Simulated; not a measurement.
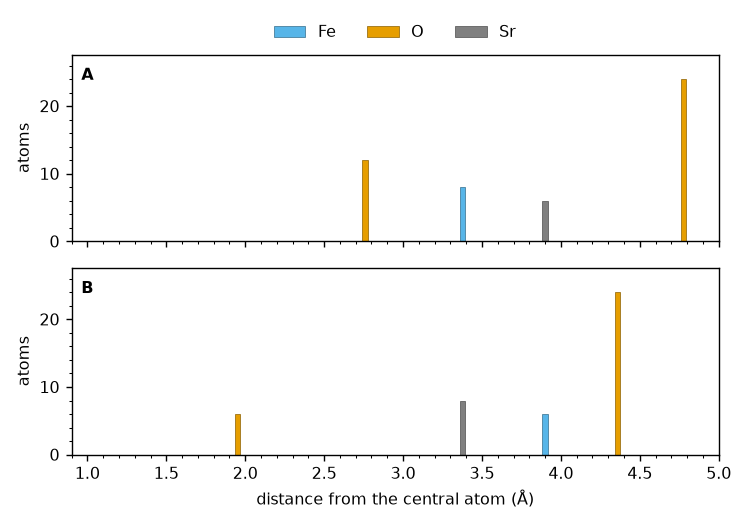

Neighbour shells computed from the structure of SrFeO3: each bar gives the number of atoms of one element at one distance (within 0.03 Å) from a central atom. Basis of the simulation: coordinates from a relaxation with DFT, PAW plane waves, pbe+U; the starting structure was generated, so it need not be a known form of this composition.

```
a = 3.899 Å, b = 3.899 Å, c = 3.899 Å, α = 90.00°, β = 90.00°, γ = 90.00°
Fe1  0.0000  0.0000  0.0000
O2  0.5000  0.0000  0.0000
O3  0.0000  0.5000  0.0000
O4  0.0000  0.0000  0.5000
Sr5  0.5000  0.5000  0.5000
```

> Which atom of the list is the centre of each panel?

panel A: Sr5; panel B: Fe1.

> Read off the nearest shells (six at most) of each panel.

Panel A: 12 O at 2.76 Å, 8 Fe at 3.38 Å, 6 Sr at 3.90 Å, 24 O at 4.78 Å
Panel B: 6 O at 1.95 Å, 8 Sr at 3.38 Å, 6 Fe at 3.90 Å, 24 O at 4.36 Å

The run behind this (10 atoms in its input) took 1.8 min of wall time on 2 threads of Arm Neoverse V1, with a peak memory of 0.62 GiB. The host was shared, so the time is rough. The program was a development build.
